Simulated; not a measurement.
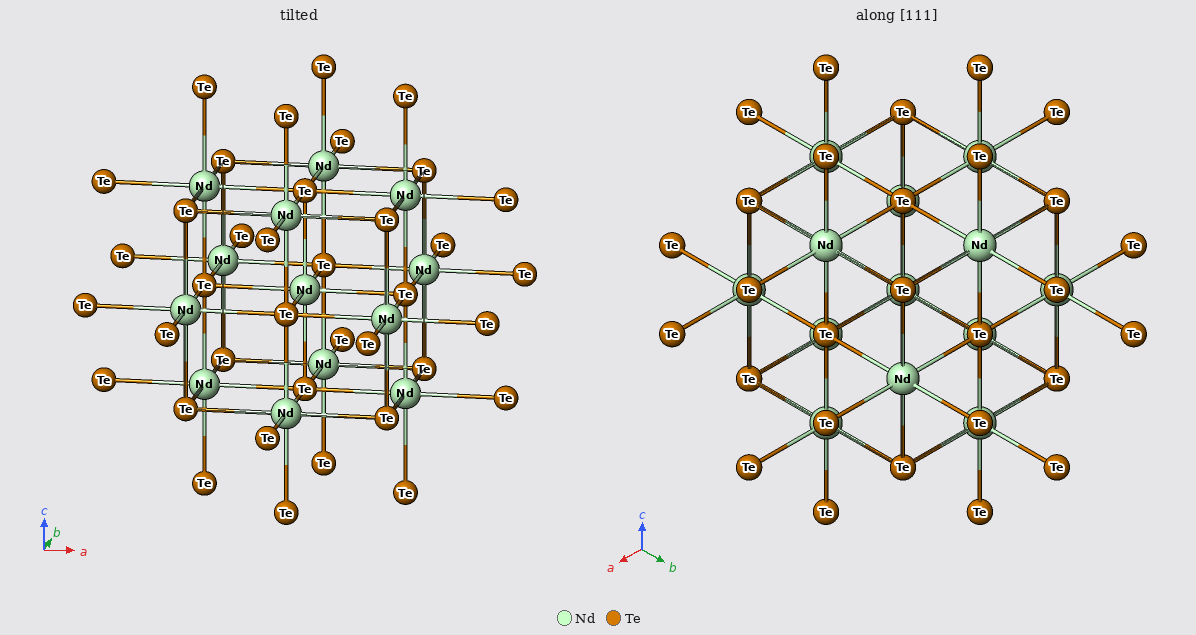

The structure above is drawn in ball-and-stick style and viewed slightly off an axis and along [111]. One conventional unit cell is framed, with atoms on its boundary repeated. Some atoms of the next cells are drawn as well.

The formula is NdTe. The structure has Fm-3m (No. 225) symmetry and a face-centred cubic lattice. The prototype is rock salt (NaCl type). Cell content 4 Nd, 4 Te; Z = 4. Each Nd atom is coordinated by six Te in an octahedral arrangement. The Te atoms are each bonded to six Nd in an octahedral arrangement. The bonds build a three-dimensional framework.

Its origin is a structure type known for this compound. Earlier steps of the study, as a rule a relaxation of our own, may have changed the cell and positions, so they can lie some per cent off the listed ones. The program was used for an electronic-structure calculation on it.

At this level of theory the run's own cell isn't at rest (compressed, at 6 GPa), so its distances can differ from those at equilibrium, the more so the softer the solid.

Run time: the PBEsol+U single point behind this (4 atoms in its input) took 66 s of wall time on 4 threads of Arm Neoverse V1, with a peak memory of 1.7 GiB. The host was shared, so the time is rough. The program was a development build.
